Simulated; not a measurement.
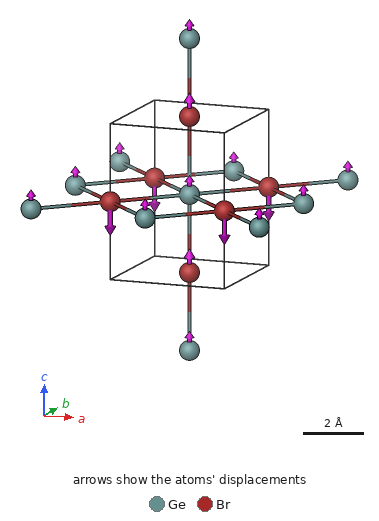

Lattice vibrations of crystalline GeBr2 (a generated structure), space group P4/mmm (No. 123), at the zone centre. The optical levels lie at 163i, 74i (×2), 39 (×2), 64 cm⁻¹. One mode is drawn. The purple arrows are the displacements of the atoms (eigenvector over the root of the mass), of arbitrary overall length and sign. Style: ball-and-stick. Shown: the cell of the calculation, slightly off an axis.

All numbers below come from DFT PBE, scalar-relativistic, plane waves, PAW. Settings: plane-wave cutoff 420 eV; k-point mesh 10 × 10 × 8; occupations gaussian; smearing width 0.01 eV; no spin polarisation.

Frequencies are those without the non-analytic (LO–TO) term.

**Which of these frequencies is the drawn mode's?**

The level at 64 cm⁻¹. This is the A₂u mode, the highest optical level (2 lower levels are imaginary, so the structure is unstable), infrared-active by symmetry. The Br (1b) sublattice moves against the Br (1c) and Ge sublattices, along c; it mainly bends the Br–Ge bonds; the kinetic energy is shared as Br 89 %, Ge 11 %.

Time and hardware: the PBE phonon run behind this took 8.3 min (wall time) on one thread of Intel Xeon at 2.7 GHz, with a peak memory of 0.99 GiB. Launch command: `dft run input.yaml --threads 1 --pin off --max-ram 2560MiB --backend cpu --events-out ev --progress --plain --runs-dir out`. The host was shared, and the program was a development build.
